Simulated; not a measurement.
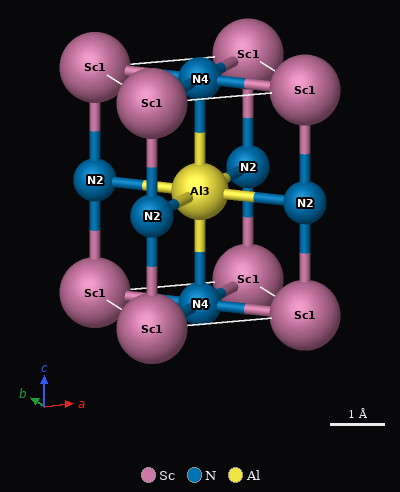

The structure (ball-and-stick view of the cell of the calculation, seen slightly off an axis; atoms are numbered from 1 in the order of the input). Near neighbours in the crystal (not all of them lie inside the picture): Sc has 6 N at 2.15 to 2.16 Å; N has 4 Al at 2.15 Å and 2 Sc at 2.16 Å; Al has 6 N at 2.15 to 2.16 Å; N has 2 Al at 2.16 Å and 4 Sc at 2.15 Å.

# ScAlN2: a failed or faulty run and its cure

System: ScAlN2 (P4/mmm, 4 atoms in the cell).
Method of run A: DFT, PBEsol, plane waves, PAW, no spin polarisation.

The structure was built on a prototype by a generator; it need not be a known phase. The run did not end well. The geometry comes from this level: r2SCAN. Text and figures count atoms from 1; the logs count them from 0 in places.

### The input, run A
```yaml
crystal:
  lattice:
    - [3.0446085432, 0.0, 0.0]
    - [0.0, 3.0446085432, 0.0]
    - [0.0, 0.0, 4.3189807854]
  atoms:
    - { symbol: Sc, position: [0.0, 0.0, 0.0] }
    - { symbol: "N", position: [0.0, 0.0, 0.5] }
    - { symbol: Al, position: [0.5, 0.5, 0.5] }
    - { symbol: "N", position: [0.5, 0.5, 0.0] }
kpoints:
  mp_grid: { grid: [6, 6, 4] }
hamiltonian:
  xc: pbesol
scf:
  occupations: { method: fixed }
  n_extra_bands: 5
  max_iter: 1
output:
  forces: true
  stress: true
  eigenvalues: true
```

Command:
```bash
dft run input.yaml --threads 4 --pin off --max-ram 3686MiB --backend cpu --events-out ev --progress --plain --runs-dir out
```

Hardware: 4 threads of Intel Xeon @ 2.50GHz (Skylake/Cascade Lake), 16 GiB of memory available, shared host.

### Output, shortened to warnings, some set-up lines, iterations and results (run A)
```
Error: did not converge after 1 iterations: dr2 = 5.44e-2 (threshold 1.00e-7), under the density mixer `msr1`, which `scf.mixing.algorithm: auto` chose by the deck's other keys (type `scf.mixing.algorithm: msr1` to keep it); at k-index 0, counted from 0 in this SCF's own list of k-points, the highest band that the last eigensolve's fill by count filled, 12.031922 eV, and the lowest that it left …
Basis set: ecut = 420 eV, 775 PW (Γ), exchange–correlation on 48×48×60 points (8 copies of the dense FFT grid, shifted against one another)
Symmetry: 16 space group operations
k-points: 30 of 144
Initial density: superposition of atomic densities (neutral atoms: chi_scale 0, normalization atom), corrected by the library's trained network
[...]
SCF iter   1: F=—  HF=-3399.005334 eV  |F-HF|=—  |Δ(HF+E_count)|=         —  Δρ=1.19e-2  dr2=5.44e-2  ethr=1.77e-3  ⟨swp⟩=6.0  Hψ=5053  notcnv=0
preconditioner: auto → none  [insulator: Δε(μ)=0.436 eV  Ē_g=16.243 eV  n_scr=6 (ndim 8)  ℏωp=27.5 eV  f_vac=0.000  ε∞_Penn≈3.9]
[...]
```

What should be changed in this input?

Answer. Some settings of this run were drawn to be unusual or wrong. The run did not converge: “did not converge after 1 iterations: dr2 = 5.44e-2 (threshold 1.00e-7), under the density mixer `msr1`, which `scf.mixing.algorithm: auto` chose by the deck's other keys (type `scf.mixing.algorithm: msr1` to keep it) …” Its last values are not results.

A run of the same system that converges differs from this input as follows (lines with − go, lines with + come):
```diff
-  max_iter: 1
```

### Output, shortened to warnings, some set-up lines, iterations and results (run B)
```
Basis set: ecut = 420 eV, 775 PW (Γ), exchange–correlation on 48×48×60 points (8 copies of the dense FFT grid, shifted against one another)
Symmetry: 16 space group operations
k-points: 30 of 144
Initial density: superposition of atomic densities (neutral atoms: chi_scale 0, normalization atom), corrected by the library's trained network
[...]
SCF iter   1: F=—  HF=-3399.005870 eV  |F-HF|=—  |Δ(HF+E_count)|=         —  Δρ=1.19e-2  dr2=5.48e-2  ethr=1.77e-3  ⟨swp⟩=4.0  Hψ=2267  notcnv=0  defer=62
SCF iter   2: F=—  HF=-3398.998028 eV  |F-HF|=—  |Δ(HF+E_count)|=   7.84e-3  Δρ=7.81e-3  dr2=2.53e-2  ethr=2.28e-4  ⟨swp⟩=2.0  Hψ=1032  notcnv=0  defer=88
SCF iter   3: F=—  HF=-3398.991581 eV  |F-HF|=—  |Δ(HF+E_count)|=   6.45e-3  Δρ=1.44e-3  dr2=5.21e-4  ethr=1.06e-4  ⟨swp⟩=2.0  Hψ=753  notcnv=0  defer=89
SCF iter   4: F=—  HF=-3398.991514 eV  |F-HF|=—  |Δ(HF+E_count)|=   6.72e-5  Δρ=7.06e-4  dr2=1.69e-4  ethr=2.17e-6  ⟨swp⟩=2.2  Hψ=796  notcnv=0  defer=89
SCF iter   5: F=—  HF=-3398.991482 eV  |F-HF|=—  |Δ(HF+E_count)|=   3.24e-5  Δρ=2.20e-4  dr2=7.43e-6  ethr=7.05e-7  ⟨swp⟩=2.0  Hψ=683  notcnv=0  defer=35
SCF iter   6: F=—  HF=-3398.991415 eV  |F-HF|=—  |Δ(HF+E_count)|=   6.65e-5  Δρ=7.08e-5  dr2=4.75e-7  ethr=3.10e-8  ⟨swp⟩=2.5  Hψ=727  notcnv=0  defer=31
SCF iter   7: F=-3398.991415 eV  HF=-3398.991415 eV  |F-HF|=3.18e-10  |Δ(HF+E_count)|=   2.10e-7  Δρ=6.33e-6  dr2=6.18e-9  ethr=4.17e-10  ⟨swp⟩=8.4  Hψ=2462  notcnv=0
SCF 1 converged in 7 iterations: F = -3398.991415 eV  dr2 = 6.18e-9
SCF converged after 7 iterations
Free energy (F): -3398.991415 eV
Harris-Foulkes:  -3398.991415 eV  (|F-HF|=3.18e-10)
Internal energy: -3398.991415 eV  (E = F + TS)
E sigma→0 (E₀):  -3398.991415 eV
Fermi energy:    11.884020 eV
--- Per-component energies (eV) ---
  E_band       = -60.545252
  E_kinetic    = 554.916392
  E_local      = -1134.133362  (includes V_loc(G=0)·N_el)
  E_nonlocal   = 180.213289
  E_hartree    = 405.485577
  E_xc         = -266.789385
  E_vxc        = -316.568411  (∫ρ·V_xc dr)
  E_paw        = -1630.338178  (= ΣΔE_a)
  E_vpaw       = -155.945521  (= ΣTr[D̂ρ^β])
  E_aug_tail   = 0.000198  (compensation charges beyond the density's cutoff)
  E_ewald      = -1508.550307
  E_core_change = 0.204362  (= ΣΔE_core)
  E_smearing   = -0.000000  (= −TS)
  E_closure    = 0.000000  (closes the sum)
  Σ components = -3398.991415   (vs F -3398.991415, Δ=0.00e0)
--- Forces (eV/Å), atoms counted from 1 ---
  atom   1  Sc    -0.00000000    -0.00000000     0.00000000
  atom   2  N      0.00000000     0.00000000     0.00000000
  atom   3  Al     0.00000000    -0.00000000     0.00000000
  atom   4  N      0.00000000    -0.00000000     0.00000000
  max |Σ_I F_I| component: 2.42e-30 eV/Å
--- Stress (GPa, compression-positive) ---
       -2.105011       0.000000       0.000000
        0.000000      -2.105011       0.000000
        0.000000       0.000000      -1.841411
  P = ⅓ Tr σ = -2.0171 GPa (-20.171 kbar)
```

### The two runs side by side

```csv
quantity,run A,run B
outcome,not converged,converged
free energy per atom (eV),–,−849.7479
gap on the mesh (eV),–,0.61
pressure (GPa),–,−2.02
volume per atom (Å³),–,10.01
largest force (eV/Å),–,0.000
SCF iterations,–,7
irreducible k-points,–,30
plane waves at Γ,–,775
```

Of two timed runs behind this (inputs of 4 atoms; 1 unconverged or failed), the shorter lasted 0.4 s of wall time and the longer 0.63 s, on 4 threads of Intel Xeon Platinum 8259CL (Skylake/Cascade Lake). The machines were shared with other jobs. The program was a development build.
